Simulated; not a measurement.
# Calculations on Li

**1. Relaxation**

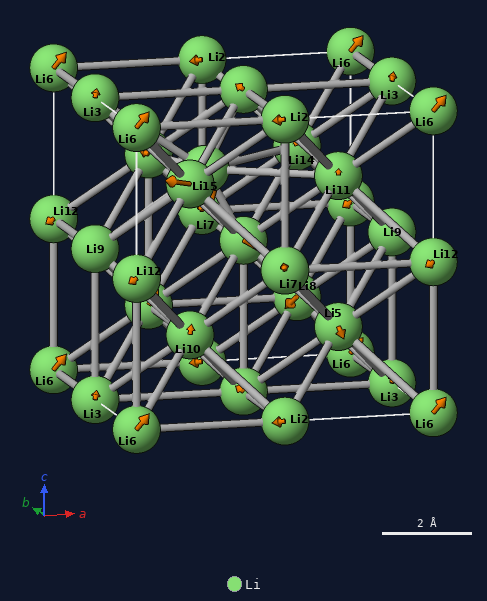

A relaxation of a defect cell of composition Li. The starting structure is drawn; orange arrows show the displacements, at their true length.

The picture is a ball-and-stick view of the cell of the calculation, reduced to other axes (origin shifted), seen slightly off an axis. Lengths and directions refer to the drawn axes.

It is an interstitial Li in bcc Li. The run prepares the start of a later molecular dynamics calculation, from a guessed geometry.

Computed with an electronic-structure code, DFT PBE, scalar-relativistic, plane waves, PAW. (plane-wave cutoff 420 eV; k-point mesh 2 × 2 × 2; occupations fermi dirac; smearing width 0.1 eV; no spin polarisation; atoms relaxed in a fixed cell; force threshold 0.08 eV/Å; at most 25 steps)

> Describe the change and its energy.

After 7 geometry steps the energy has fallen by 1.667 eV per cell of the calculation. Largest force component: 1.6 eV/Å at the start, 0.076 eV/Å at the end. The atom that moves furthest is a Li atom (1.13 Å roughly along [2 0 −1]). The cell stays as it was. Among the contacts that change: Li–Li 3.022 → 4.775 Å, Li–Li 3.022 → 4.148 Å, Li–Li 3.943 → 2.947 Å, Li–Li 3.490 → 2.609 Å. Bond angles that change, for instance: Li–Li–Li 180.0° → 134.9°, Li–Li–Li 103.6° → 148.1°, Li–Li–Li 180.0° → 141.9°. The run took roughly 30 core-seconds on a shared host.

Limits of the set-up: the k-point mesh may be coarse for a cell with partly filled bands; the program's low-accuracy preset was used; the periodic images lie only 7.0 Å apart, so the values are limited by the cell's size.

**2. Dynamics**

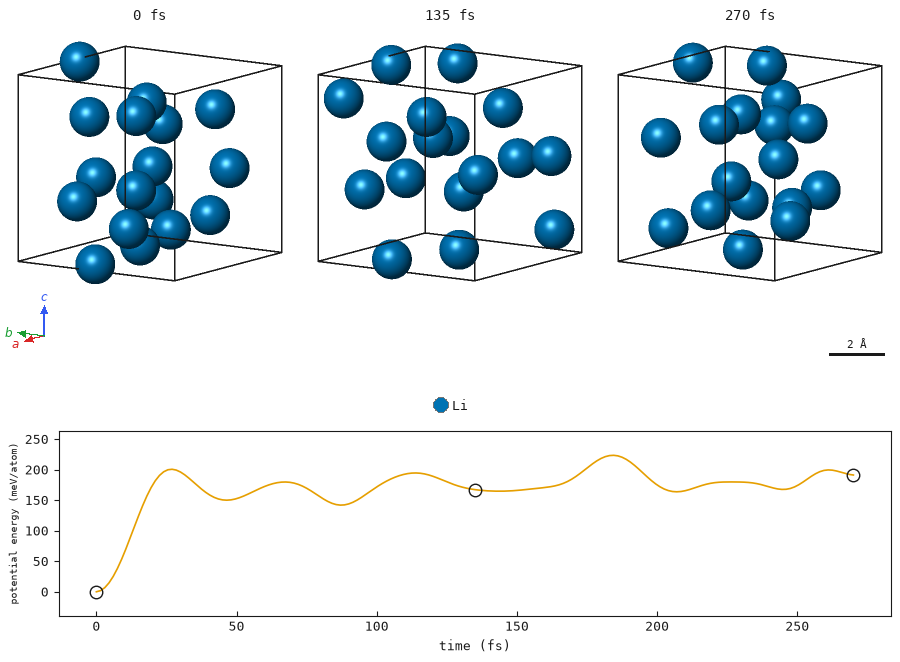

First-principles dynamics of Li with an interstitial Li (17 atoms in the cell), 270 fs long. Frames and the history of the run. Style: spheres-only. Shown: the simulation cell, from a free direction. Atoms that leave the cell re-enter on the other side.

The calculation used DFT PBE, scalar-relativistic, plane waves, PAW. Set-up: plane-wave cutoff 420 eV; k-point mesh 2 × 2 × 2; Fermi-Dirac smearing 0.1 eV; low-accuracy preset; constant energy (NVE); velocities drawn for 3000 K; time step 1.5 fs.

What do the frames and curves show?

In the second half of the run the atoms are, in the root-mean-square, this far from where they began (common drift taken out): Li 2.40 Å. That is a large part of the typical shortest distance between atoms in the first frame, about 2.7 Å and still growing: the atoms leave their places as in a liquid. Over the second half the temperature averages 1504 K (spread ±138 K). The first frame carries almost no forces, so kinetic energy first flows into potential energy: the temperature drops from 3000 to 1353 K within 27 fs, and without a thermostat its mean stays below the start. The potential energy in the second half lies on average 182 meV per atom above the first frame.

Limits of the set-up: the k-point mesh may be coarse for a cell with partly filled bands; the program's low-accuracy preset was used; the periodic images lie only 7.0 Å apart, so the values are limited by the cell's size.

**3. Dynamics**

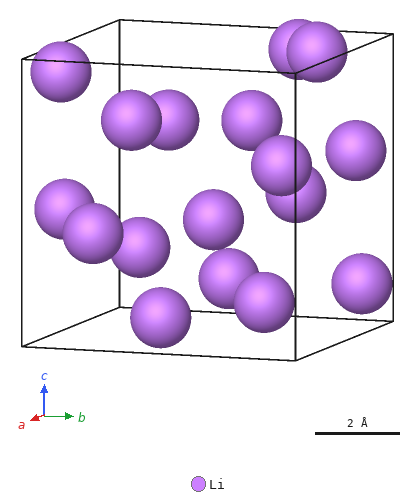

Starting frame of a dynamics run of Li with an interstitial Li (17 atoms in the cell). It starts from the last geometry of an earlier run, with fresh velocities. A spheres-only model of the simulation cell, seen slightly off an axis.

Computed with an electronic-structure code, DFT PBE, scalar-relativistic, plane waves, PAW.

Input file:
```yaml
accuracy: low
crystal:
  lattice:
    - [6.98, 0.0, 0.0]
    - [0.0, 6.98, 0.0]
    - [0.0, 0.0, 6.98]
  atoms:
    - { symbol: Li, position: [0.17343558, 0.45979431, 0.14275221] }
    - { symbol: Li, position: [0.46250769, -0.115922, -0.00872025] }
    - { symbol: Li, position: [0.071253, 0.67872469, -0.06311416] }
    - { symbol: Li, position: [-0.09384271, 0.22410244, 0.38877072] }
    - { symbol: Li, position: [0.27871966, 0.27699145, -0.30026185] }
    - { symbol: Li, position: [0.70320441, 0.39916242, 0.07662655] }
    - { symbol: Li, position: [0.19541489, -0.04692973, 0.15220167] }
    - { symbol: Li, position: [0.79738766, -0.1894284, 0.16302409] }
    - { symbol: Li, position: [-0.3870279, 0.26007135, 0.74424062] }
    - { symbol: Li, position: [0.01169794, 0.64642153, 0.42928264] }
    - { symbol: Li, position: [0.56253368, -0.00175416, 0.41502798] }
    - { symbol: Li, position: [0.58948285, 0.55121903, 0.40931168] }
    - { symbol: Li, position: [0.78250216, 0.86883261, 0.63929025] }
    - { symbol: Li, position: [0.47529501, 0.24112409, 1.28239405] }
    - { symbol: Li, position: [0.39521278, 0.62205438, 0.73131645] }
    - { symbol: Li, position: [0.81860564, 1.07580489, 0.93147021] }
    - { symbol: Li, position: [0.16584956, 0.92026221, 0.60961102] }
basis:
  ecutwfc: 420.0
kpoints:
  mp_grid: { grid: [2, 2, 2] }
hamiltonian:
  xc: pbe
scf:
  occupations: { method: fermi_dirac, width: 0.002 }
  lower_state_search: "off"
md:
  timestep: 1
  n_steps: 200
  ensemble: nvt_langevin
  temperature: 2100.0
  initial_velocities: maxwell_boltzmann
  seed: 148546
  friction: 0.05
```

Command:
```bash
dft run input.yaml --threads 1 --pin off --max-ram 3072MiB --backend cpu --events-out ev --progress --plain --runs-dir out
```

**What does the trajectory do?**

The mean temperature in the second half is 2197 K (standard deviation 359 K). The potential energy still changes at the end, so equilibrium isn't shown. The potential energy in the second half lies on average 102 meV per atom above the first frame. In the second half of the run the atoms are, in the root-mean-square, this far from where they began (common drift taken out): Li 1.31 Å. That is a large part of the typical shortest distance between atoms in the first frame, about 2.4 Å and still growing: the atoms leave their places as in a liquid. The smearing is very narrow for so coarse a k-point mesh, which makes the forces of a metal noisy.

Along the run (each row but the first and the last is the mean over the interval that it begins):

```json
{"time (fs)": "0.0", "potential energy (meV/atom)": "0.0", "T (K)": "1976"}
{"time (fs)": "20.0", "potential energy (meV/atom)": "69.5", "T (K)": "1783"}
{"time (fs)": "40.0", "potential energy (meV/atom)": "29.4", "T (K)": "2382"}
{"time (fs)": "60.0", "potential energy (meV/atom)": "42.2", "T (K)": "1792"}
{"time (fs)": "80.0", "potential energy (meV/atom)": "47.5", "T (K)": "1913"}
{"time (fs)": "100.0", "potential energy (meV/atom)": "51.3", "T (K)": "1966"}
{"time (fs)": "120.0", "potential energy (meV/atom)": "26.3", "T (K)": "2723"}
{"time (fs)": "140.0", "potential energy (meV/atom)": "164.9", "T (K)": "2156"}
{"time (fs)": "160.0", "potential energy (meV/atom)": "194.7", "T (K)": "2015"}
{"time (fs)": "180.0", "potential energy (meV/atom)": "74.4", "T (K)": "2140"}
{"time (fs)": "200.0", "potential energy (meV/atom)": "40.4", "T (K)": "1939"}
```

The paths of the atoms:

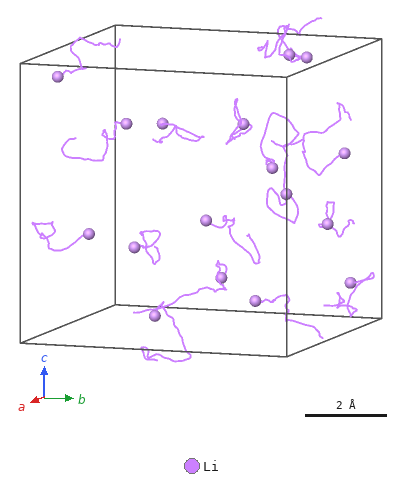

Limits of the set-up: the k-point mesh may be coarse for a cell with partly filled bands; the program's low-accuracy preset was used; the periodic images lie only 7.0 Å apart, so the values are limited by the cell's size.
